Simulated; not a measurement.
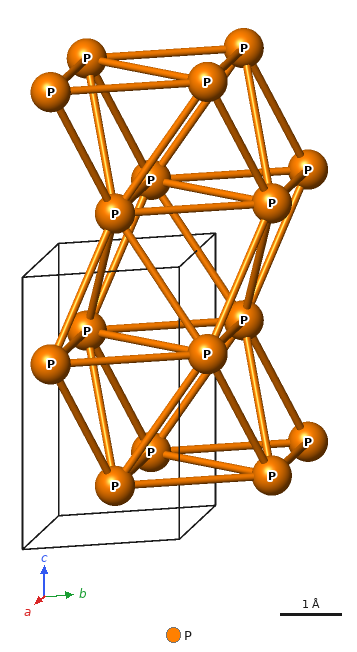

This is crystalline P (a generated structure, set up in P6_3/mmc). A ball-and-stick model of the cell of the calculation, repeated 2 × 2 × 2 with one cell outlined, seen slightly off an axis.

These are results of an electronic-structure code, DFT, PBE, PAW with the program's default frozen-core files, scalar-relativistic, not measurements. Set-up: plane-wave cutoff 420 eV; k-point mesh 15 × 15 × 8; occupations fermi dirac; smearing width 0.05 eV; no spin polarisation.

Now this is done to it. The cell is strained by 0.0 % along c and +3.0 % across it (volume +6.1 %), the atoms keeping their fractional coordinates. No relaxation follows.

Input
```yaml
crystal:
  lattice:
    - [2.7865440399, 0.0, 0.0]
    - [-1.39327202, 2.4132179274, 0.0]
    - [0.0, 0.0, 4.5876880108]
  atoms:
    - { symbol: P, position: [0.3333333333, 0.6666666667, 0.25] }
    - { symbol: P, position: [0.6666666667, 0.3333333333, 0.75] }
kpoints:
  mp_grid: { grid: [15, 15, 8] }
scf:
  occupations: { method: fermi_dirac, width: 0.05 }
hamiltonian:
  xc: pbe
  pseudopotentials: { kind: paw }
output:
  forces: true
  stress: true
  eigenvalues: true
  efg: { contact_densities: true }
  write_density: true
  write_potential: true
  elf: true
  volumetric_format: npy
```

Launched with:
```bash
dft run input.yaml --threads 1 --pin off --max-ram 2048MiB --backend cpu --events-out ev --progress --plain --runs-dir out
```

### Predict the response.

The energy rises by 18.1 meV per atom. The pressure goes from 0.0 to −4.8 GPa. The principal stresses (compression positive) are −2.6 GPa along c and −6.0 GPa across it. All forces vanish by symmetry. Among the bonded contacts that change: P–P 2.705 → 2.787 Å, P–P 2.775 → 2.802 Å. The space group stays P6_3/mmc (No. 194).

Drawn alike, the variant:

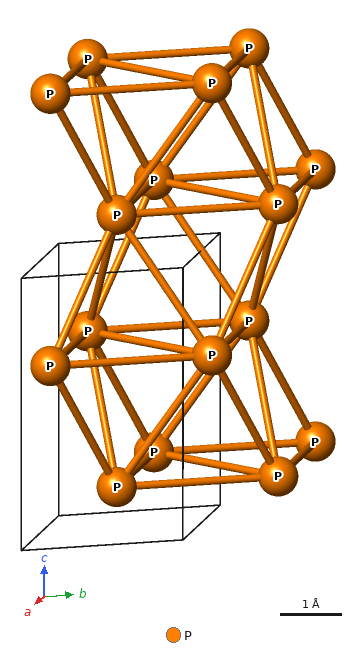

Timing: of two timed runs behind this (inputs of 2 atoms), the shorter took 1.9 s of wall time and the longer 8.8 s, on one thread (processor not recorded). The program was a development build.
